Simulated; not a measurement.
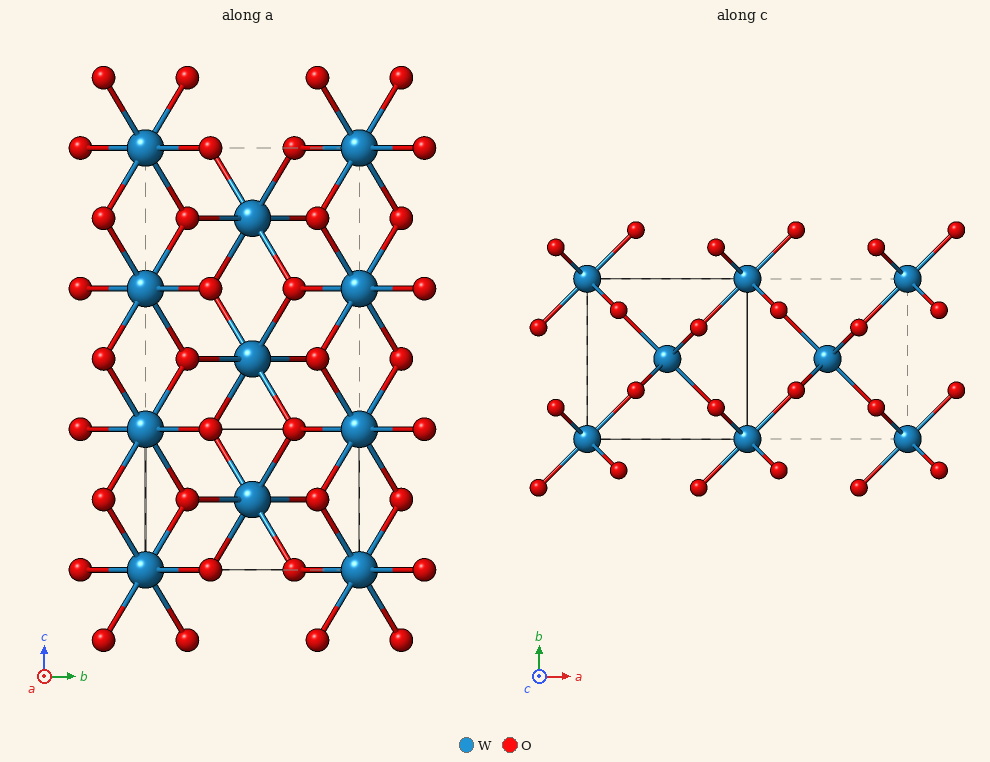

Ball-and-stick drawing of the structure, looking along the a axis and along the c axis. The solid frame is a single conventional unit cell within a 2×1×3 block. Some neighbours outside the box are added.

WO₂, space group P4_2/mnm (No. 136), a = 4.80 Å, b = 4.80 Å, c = 3.16 Å, α = 90.00°, β = 90.00°, γ = 90.00°.

Results below were computed with DFT, PAW plane waves, r2SCAN+U, spin-orbit; the settings were a basis cut at 500 eV, k-point mesh 4×4×6, Fermi-Dirac smearing of 0.025 eV, U_eff = 1.09 eV on W d, no moments seeded, so the run stays non-magnetic, spinor wavefunctions.

Question: What does the calculation say: metal or gapped?

Answer: No gap: in this calculation bands cross the Fermi level.

Question: What is the pressure at this volume?

Answer: The computed pressure is -16.9 GPa (stretched: it would shrink). The stress isn't hydrostatic: its largest component is 26.4 GPa in size.

About the cell: it is a generated cell, made by putting these elements into a known structure type (the compound may or may not exist in this form), and it is unrelaxed. It was run through an electronic-structure code as a DFT input.

At this level of theory the cell isn't at rest (stretched, at -17 GPa and force components up to 0.7 eV/Å), so its distances can differ from those at equilibrium, the more so the softer the solid.

Cost: the run behind this (6 atoms in its input) took 97 s of wall time on 2 threads (processor not recorded). The program was a development build.
